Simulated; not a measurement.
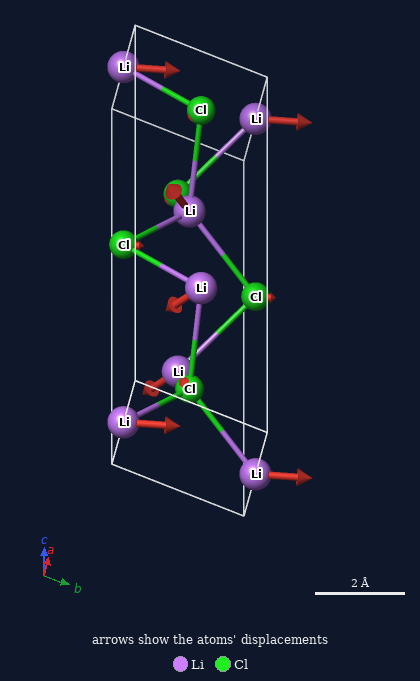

One vibrational mode of a crystal of LiCl (a generated structure) at the zone centre. The red arrows give the relative displacements of the atoms. Style: ball-and-stick. Shown: the cell of the calculation, from a free direction.

All numbers below come from DFT PBE, scalar-relativistic, plane waves, PAW.

Input
```yaml
crystal:
  lattice:
    - [3.7693065211, 0.0, 0.0]
    - [-1.8846532606, 3.2643152019, 0.0]
    - [0.0, 0.0, 9.2519529689]
  atoms:
    - { symbol: Li, position: [0.0, 0.5, 0.3333333333] }
    - { symbol: Li, position: [0.5, 0.0, 0.0] }
    - { symbol: Li, position: [0.5, 0.5, 0.6666666667] }
    - { symbol: Cl, position: [0.5, 0.5, 0.1666666667] }
    - { symbol: Cl, position: [0.0, 0.5, 0.8333333333] }
    - { symbol: Cl, position: [0.5, 0.0, 0.5] }
basis:
  ecutwfc: 420
kpoints:
  mp_grid: { grid: [6, 6, 4] }
hamiltonian:
  xc: pbe
scf:
  occupations: { method: fixed }
output:
  eigenvalues: true
phonons:
  method: dfpt
  dielectric: true
  rigid_motions: translations
  eigenvectors: true
  qmesh: [2, 2, 1]
  temperatures: { t_max: 1000, t_step: 100 }
  qpath:
    path:
      - [[0.0, 0.0, 0.0], [0.5, 0.0, 0.0], [0.33333333, 0.33333333, 0.0], [0.0, 0.0, 0.0], [0.0, 0.0, 0.5], [0.5, 0.0, 0.5], [0.33333333, 0.33333333, 0.5], [0.0, 0.0, 0.5]]
      - [[0.5, 0.0, 0.5], [0.5, 0.0, 0.0]]
      - [[0.33333333, 0.33333333, 0.5], [0.33333333, 0.33333333, 0.0]]
    npoints: 8
```

Run as
```bash
dft run input.yaml --threads 1 --pin off --max-ram 2560MiB --backend cpu --events-out ev --progress --plain --runs-dir out
```

Frequencies are those without the non-analytic (LO–TO) term.

> What mode is this, and where does it lie in the spectrum?

This is the B₂ mode at 288 cm⁻¹, optical level 9 of 10, counted from below (1 lower level is imaginary, so the structure is unstable), silent by symmetry (neither infrared- nor Raman-active). Atoms of one kind move against one another, with no net shift of any sublattice; the kinetic energy is shared as Li 82 %, Cl 18 %.

The PBE phonon run behind this took 85 s of wall time on one thread of AMD EPYC 9R45 (Zen 5), with a peak memory of 1.1 GiB. The host was shared, so the time is rough. The program was a development build.
